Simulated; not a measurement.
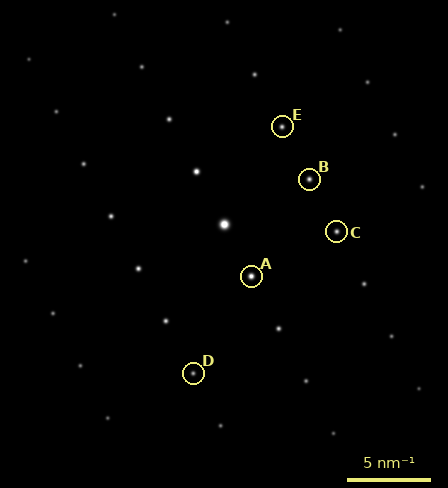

Simulated selected-area electron diffraction pattern (80 kV, kinematic approximation, thin crystal, B = 0.5 Å² for all atoms). The zone axis points towards the electron source and the pattern is seen from the source side.

Crystal: In, space group Fm-3m (No. 225), a = 4.865 Å. Structure: coordinates from a relaxation with the program, DFT, RPBE, plane waves (420 eV) with PAW, scalar-relativistic; the starting structure was generated, so it need not be a known form of this composition.

Spot A is indexed -1 1 1 and spot B 0 -2 2.

Give hkl for C, D, E.

C = A + B = -1 -1 3 (d = 1.467 Å). D = 2A − B = -2 4 0 (d = 1.088 Å). E = −A + B = 1 -3 1 (d = 1.467 Å).

Give [uvw].

The cross product of A and B is parallel to [211]; every spot obeys hu + kv + lw = 0.

What are the spacings of A and B and the angle between them?

d(A) = 2.809 Å, d(B) = 1.720 Å, and the angle is 90.0°.

Run time: the RPBE relaxation behind this took 2.5 s on 2 threads of Arm Neoverse V2. Launch command: `dft run input.yaml --threads 2 --pin off --max-ram 5120MiB --backend cpu --events-out ev --progress --plain --runs-dir out`. The host was shared with other jobs. The program was a development build.
